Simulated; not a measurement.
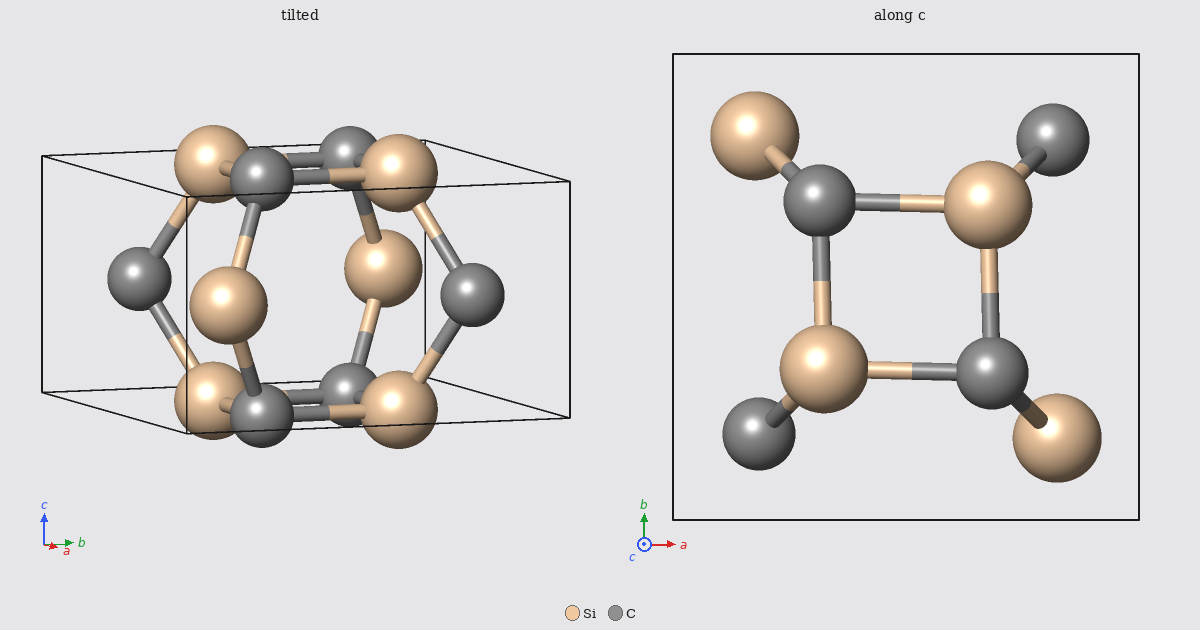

This ball-and-stick model is shown slightly off an axis and along the c axis. Atoms at the boundary of the conventional unit cell (the box) are drawn once for each face, edge or corner they touch.

SiC, space group P4_2/mnm (No. 136), a = 5.323 Å, b = 5.323 Å, c = 3.093 Å, α = 90.00°, β = 90.00°, γ = 90.00°. Source of the structure: a structure type filled with these elements by a generator (whether the compound takes this form wasn't checked). Earlier steps of the study may have refined or changed the cell and positions. It was run through an electronic-structure code as a DFT input.

This one geometry was computed with an electronic-structure code (DFT, plane waves, PAW) at three levels of theory: LDA, PBE and r2SCAN.

### Which level gives the highest pressure at this volume, and what does that say about its equilibrium volume?

Highest: PBE (0.0 GPa), which points to the largest equilibrium volume. Lowest, with the smallest volume: LDA (-7.1 GPa). Levels within 0.5 GPa of each other can't be told apart.

### How does the band gap change with the level of theory?

LDA: a gap of 1.97 eV, indirect; PBE: a gap of 2.10 eV, indirect; r2SCAN: a gap of 2.46 eV, indirect.

### Collect the results in a table.

| level | cutoff (eV) | k-mesh of the run's cell | gap (eV) | pressure (GPa) |
| --- | --- | --- | --- | --- |
| LDA | 420 | 6×6×10 | 1.97 | -7.1 |
| PBE | 420 | 6×6×10 | 2.10 | 0.0 |
| r2SCAN | 500 | 6×6×10 | 2.46 | -3.7 |

Gaps are taken on the k-mesh, the band path or extra points of each run.

Wall times with 8 atoms in the input: LDA single point, 94 s; PBE single point, 95 s; r2SCAN single point, 2.2 min. They ran on one thread of Arm Neoverse V2. Launch command: `dft run input.yaml --threads 1 --pin off --max-ram 2560MiB --backend cpu --events-out ev --progress --plain --runs-dir out`. The times give a sense of scale, and aren't a controlled comparison. The hosts were shared, so the times are rough. The program was a development build.
